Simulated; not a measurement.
System: Au (space group P6/mmm).

Computed with an electronic-structure code: plane-wave DFT, scalar-relativistic PAW made under PBE with cores redone for the functional, no dispersion; the given relaxed cell is scaled uniformly, energy at zero smearing counts from the unscaled cell, pressure at the given Fermi-Dirac smearing is positive in compression. All runs: no spin polarisation.

- wave cutoff: 420 eV
- smearing width: 0.1 eV

Settings that differ: PBEsol: k mesh 9×9×13; RPBE: k mesh 9×9×12; BLYP: k mesh 9×9×12; revPBE: k mesh 9×9×12; V(given) differs: PBEsol 17.37 Å³/atom, RPBE 18.92 Å³/atom, BLYP 19.87 Å³/atom, revPBE 18.75 Å³/atom.

Describe the result: the energy change per atom against V/V(given), with one curve for each functional. The cases: PBEsol; RPBE; BLYP; revPBE.

The fitted equilibrium volumes, smallest first, are PBEsol 17.36, revPBE 18.73, RPBE 18.89, BLYP 19.85 Å³/atom. The fitted bulk moduli, smallest first, are BLYP 98, RPBE 114, revPBE 120, PBEsol 165 GPa.

PBEsol:
```tsv
V/V(given)	energy change per atom (meV)
0.88	171
0.92	69
0.96	16
1.00	0
1.04	13
1.08	49
1.12	101
```

RPBE:
```tsv
V/V(given)	energy change per atom (meV)
0.88	128
0.92	50
0.96	11
1.00	0
1.04	11
1.08	37
1.12	76
```

BLYP:
```tsv
V/V(given)	energy change per atom (meV)
0.88	115
0.92	46
0.96	10
1.00	0
1.04	9
1.08	34
1.12	69
```

revPBE:
```tsv
V/V(given)	energy change per atom (meV)
0.88	133
0.92	53
0.96	11
1.00	0
1.04	11
1.08	38
1.12	78
```

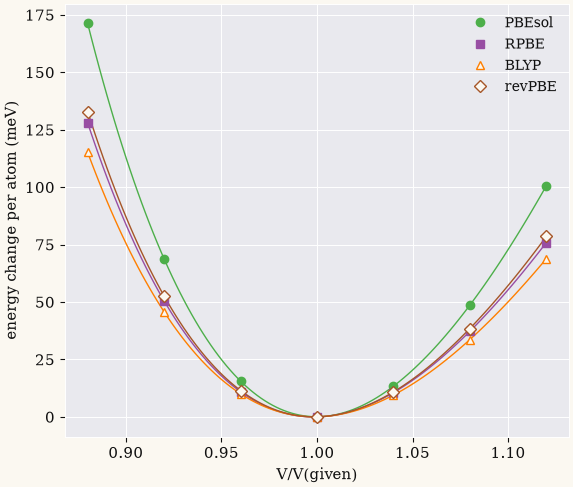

Wall times with 3 atoms in the input: BLYP equation of state (7 runs), 1.5 to 2.3 s each; revPBE equation of state (7 runs), 3.3 to 5.1 s each; PBEsol equation of state (7 runs), 3.5 to 5.3 s each; RPBE equation of state (7 runs), 4.8 to 8.6 s each. They ran on 2 threads of various AMD EPYC and Arm Neoverse processors (where recorded). Each time covers all that its run computed. Some hosts were shared, so the times are rough. The program was a development build.
